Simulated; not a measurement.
**What a change does: single-point calculation on AlGaAs₂**

System: AlGaAs₂ (P-4m2, 4 atoms in the cell).
Method of the first run: DFT, PBEsol, dispersion d3bj, plane waves, PAW, no spin polarisation.

The structure was built on a prototype by a generator; it need not be a known phase. The geometry comes from this level: r2SCAN. Text and figures count atoms from 1; the logs count them from 0 in places.

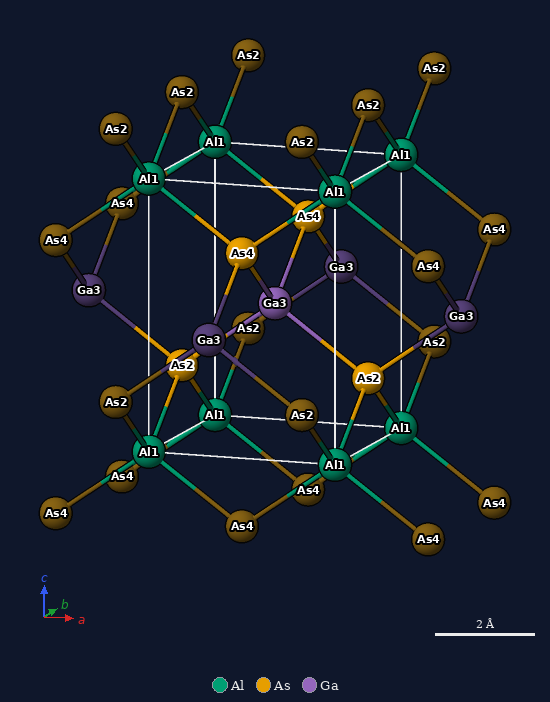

The structure (ball-and-stick view of the cell of the calculation, seen slightly off an axis; neighbours outside the cell are drawn fainter; atoms are numbered from 1 in the order of the input). Near neighbours in the crystal (not all of them lie inside the picture): Al has 4 As at 2.45 Å; As has 2 Al at 2.45 Å and 2 Ga at 2.46 Å; Ga has 4 As at 2.46 Å.

### The input, the first run
```yaml
crystal:
  lattice:
    - [4.0155116271, 0.0, 0.0]
    - [0.0, 4.0155116271, 0.0]
    - [0.0, 0.0, 5.662303393]
  atoms:
    - { symbol: Al, position: [0.0, 0.0, 0.0] }
    - { symbol: As, position: [0.0, 0.5, 0.2492713591] }
    - { symbol: Ga, position: [0.5, 0.5, 0.5] }
    - { symbol: As, position: [0.5, 0.0, 0.7507286409] }
kpoints:
  mp_grid: { grid: [4, 4, 4] }
hamiltonian:
  xc: pbesol
  dispersion: d3bj
scf:
  occupations: { method: fixed }
  n_extra_bands: 5
output:
  forces: true
  stress: true
  eigenvalues: true
```

Command:
```bash
dft run input.yaml --threads 4 --pin off --max-ram 3686MiB --backend cpu --events-out ev --progress --plain --runs-dir out
```

Hardware: 4 threads of Arm Neoverse N1, 54 GiB of memory available, shared host.

### Output, shortened to warnings, some set-up lines, iterations and results (the first run)
```
Basis set: ecut = 420 eV, 1795 PW (Γ), exchange–correlation on 54×54×80 points (8 copies of the dense FFT grid, shifted against one another)
Symmetry: 8 space group operations
k-points: 18 of 64 (time reversal used)
Initial density: superposition of atomic densities (neutral atoms: chi_scale 0, normalization atom), corrected by the library's trained network
[...]
SCF iter   1: F=—  HF=-13896.349665 eV  |F-HF|=—  |Δ(HF+E_count)|=         —  Δρ=2.43e-3  dr2=8.62e-3  ethr=1.77e-3  ⟨swp⟩=4.9  Hψ=1845  notcnv=0  defer=50
SCF iter   2: F=—  HF=-13896.345893 eV  |F-HF|=—  |Δ(HF+E_count)|=   3.77e-3  Δρ=1.33e-3  dr2=2.54e-3  ethr=1.87e-5  ⟨swp⟩=3.0  Hψ=1097  notcnv=0  defer=54
SCF iter   3: F=—  HF=-13896.345535 eV  |F-HF|=—  |Δ(HF+E_count)|=   3.57e-4  Δρ=4.06e-4  dr2=2.69e-4  ethr=5.52e-6  ⟨swp⟩=2.2  Hψ=630  notcnv=0  defer=54
SCF iter   4: F=—  HF=-13896.345566 eV  |F-HF|=—  |Δ(HF+E_count)|=   3.12e-5  Δρ=1.41e-4  dr2=2.50e-5  ethr=5.85e-7  ⟨swp⟩=2.0  Hψ=750  notcnv=0  defer=53
SCF iter   5: F=—  HF=-13896.345533 eV  |F-HF|=—  |Δ(HF+E_count)|=   3.33e-5  Δρ=9.23e-5  dr2=5.98e-6  ethr=5.44e-8  ⟨swp⟩=2.6  Hψ=873  notcnv=0  defer=18
SCF iter   6: F=—  HF=-13896.345539 eV  |F-HF|=—  |Δ(HF+E_count)|=   5.75e-6  Δρ=1.71e-5  dr2=2.99e-7  ethr=1.30e-8  ⟨swp⟩=2.0  Hψ=718  notcnv=0  defer=18
SCF iter   7: F=-13896.345539 eV  HF=-13896.345539 eV  |F-HF|=2.18e-8  |Δ(HF+E_count)|=   4.79e-7  Δρ=4.10e-6  dr2=1.36e-8  ethr=2.17e-10  ⟨swp⟩=9.3  Hψ=2602  notcnv=0
SCF 1 converged in 7 iterations: F = -13896.345539 eV  dr2 = 1.36e-8
SCF converged after 7 iterations
Free energy (F): -13896.345539 eV
Harris-Foulkes:  -13896.345539 eV  (|F-HF|=2.18e-8)
Internal energy: -13896.345539 eV  (E = F + TS)
E sigma→0 (E₀):  -13896.345539 eV
Fermi energy:    7.064159 eV
--- Per-component energies (eV) ---
  E_band       = -595.042985
  E_kinetic    = 345.971999
  E_local      = -6339.445150  (includes V_loc(G=0)·N_el)
  E_nonlocal   = -899.573749
  E_hartree    = 3249.184399
  E_xc         = -264.942780
  E_vxc        = -245.425129  (∫ρ·V_xc dr)
  E_paw        = -5991.568003  (= ΣΔE_a)
  E_vpaw       = 45.062542  (= ΣTr[D̂ρ^β])
  E_aug_tail   = -0.000118  (compensation charges beyond the density's cutoff)
  E_ewald      = -3997.623403
  E_disp       = -1.163708  (pairwise vdW)
  E_core_change = 2.814974  (= ΣΔE_core)
  E_smearing   = -0.000000  (= −TS)
  E_closure    = -0.000000  (closes the sum)
  Σ components = -13896.345539   (vs F -13896.345539, Δ=0.00e0)
--- Forces (eV/Å), atoms counted from 1 ---
  atom   1  Al    -0.00000000     0.00000000     0.00000000
  atom   2  As     0.00000000    -0.00000000     0.02035111
  atom   3  Ga    -0.00000000     0.00000000     0.00000000
  atom   4  As     0.00000000    -0.00000000    -0.02035111
  max |Σ_I F_I| component: 2.67e-16 eV/Å
--- Stress (GPa, compression-positive) ---
       -1.834894       0.000000       0.000000
        0.000000      -1.834894      -0.000000
        0.000000      -0.000000      -2.731964
  P = ⅓ Tr σ = -2.1339 GPa (-21.339 kbar)
```

For the second run the input was changed thus:
```diff
-  mp_grid: { grid: [4, 4, 4] }
+  mp_grid: { grid: [5, 5, 5] }
-  dispersion: d3bj
```

How does the second run compare with the first run?

The total energies belong to different models, so their difference says nothing on which is more stable or more accurate. The pressure goes from −2.13 to −0.19 GPa. The number of SCF iterations is the same.

### Output, shortened to warnings, some set-up lines, iterations and results (the second run)
```
Basis set: ecut = 420 eV, 1795 PW (Γ), exchange–correlation on 54×54×80 points (8 copies of the dense FFT grid, shifted against one another)
Symmetry: 8 space group operations
k-points: 18 of 125 (time reversal used)
Initial density: superposition of atomic densities (neutral atoms: chi_scale 0, normalization atom), corrected by the library's trained network
[...]
SCF iter   1: F=—  HF=-13895.256633 eV  |F-HF|=—  |Δ(HF+E_count)|=         —  Δρ=2.73e-3  dr2=1.15e-2  ethr=1.77e-3  ⟨swp⟩=5.0  Hψ=1837  notcnv=0  defer=49
SCF iter   2: F=—  HF=-13895.252211 eV  |F-HF|=—  |Δ(HF+E_count)|=   4.42e-3  Δρ=1.48e-3  dr2=3.29e-3  ethr=2.51e-5  ⟨swp⟩=3.0  Hψ=1099  notcnv=0  defer=54
SCF iter   3: F=—  HF=-13895.251751 eV  |F-HF|=—  |Δ(HF+E_count)|=   4.60e-4  Δρ=4.60e-4  dr2=3.43e-4  ethr=7.15e-6  ⟨swp⟩=2.6  Hψ=692  notcnv=0  defer=54
SCF iter   4: F=—  HF=-13895.251781 eV  |F-HF|=—  |Δ(HF+E_count)|=   3.04e-5  Δρ=1.68e-4  dr2=3.76e-5  ethr=7.46e-7  ⟨swp⟩=3.0  Hψ=935  notcnv=0  defer=52
SCF iter   5: F=—  HF=-13895.251747 eV  |F-HF|=—  |Δ(HF+E_count)|=   3.40e-5  Δρ=1.05e-4  dr2=7.86e-6  ethr=8.16e-8  ⟨swp⟩=2.0  Hψ=720  notcnv=0  defer=19
SCF iter   6: F=—  HF=-13895.251755 eV  |F-HF|=—  |Δ(HF+E_count)|=   7.71e-6  Δρ=2.04e-5  dr2=3.79e-7  ethr=1.71e-8  ⟨swp⟩=2.0  Hψ=718  notcnv=0  defer=19
SCF iter   7: F=-13895.251756 eV  HF=-13895.251756 eV  |F-HF|=3.21e-8  |Δ(HF+E_count)|=   5.73e-7  Δρ=5.04e-6  dr2=1.83e-8  ethr=2.17e-10  ⟨swp⟩=9.6  Hψ=2608  notcnv=0
SCF 1 converged in 7 iterations: F = -13895.251756 eV  dr2 = 1.83e-8
SCF converged after 7 iterations
Free energy (F): -13895.251756 eV
Harris-Foulkes:  -13895.251756 eV  (|F-HF|=3.21e-8)
Internal energy: -13895.251756 eV  (E = F + TS)
E sigma→0 (E₀):  -13895.251756 eV
Fermi energy:    7.053239 eV
--- Per-component energies (eV) ---
  E_band       = -595.648553
  E_kinetic    = 345.771450
  E_local      = -6338.725597  (includes V_loc(G=0)·N_el)
  E_nonlocal   = -899.662263
  E_hartree    = 3248.513395
  E_xc         = -264.956600
  E_vxc        = -245.430000  (∫ρ·V_xc dr)
  E_paw        = -5991.383592  (= ΣΔE_a)
  E_vpaw       = 45.374848  (= ΣTr[D̂ρ^β])
  E_aug_tail   = -0.000118  (compensation charges beyond the density's cutoff)
  E_ewald      = -3997.623403
  E_core_change = 2.814974  (= ΣΔE_core)
  E_smearing   = -0.000000  (= −TS)
  E_closure    = 0.000000  (closes the sum)
  Σ components = -13895.251756   (vs F -13895.251756, Δ=0.00e0)
--- Forces (eV/Å), atoms counted from 1 ---
  atom   1  Al    -0.00000000     0.00000000     0.00000000
  atom   2  As     0.00000000    -0.00000000     0.03167090
  atom   3  Ga    -0.00000000     0.00000000     0.00000000
  atom   4  As     0.00000000    -0.00000000    -0.03167090
  max |Σ_I F_I| component: 2.86e-16 eV/Å
--- Stress (GPa, compression-positive) ---
       -0.085768       0.000000       0.000000
        0.000000      -0.085768       0.000000
        0.000000       0.000000      -0.386212
  P = ⅓ Tr σ = -0.1859 GPa (-1.859 kbar)
```

### The two runs side by side

| quantity | the first run | the second run |
| --- | --- | --- |
| outcome | converged | converged |
| free energy per atom (eV) | −3474.0864 | −3473.8129 |
| gap on the mesh (eV) | 0.99 | 0.99 |
| pressure (GPa) | −2.13 | −0.19 |
| largest force (eV/Å) | 0.020 | 0.032 |
| SCF iterations | 7 | 7 |
| irreducible k-points | 18 | 18 |
| plane waves at Γ | 1795 | 1795 |
| wall time (shared host) | 2.7 s | 3 s |
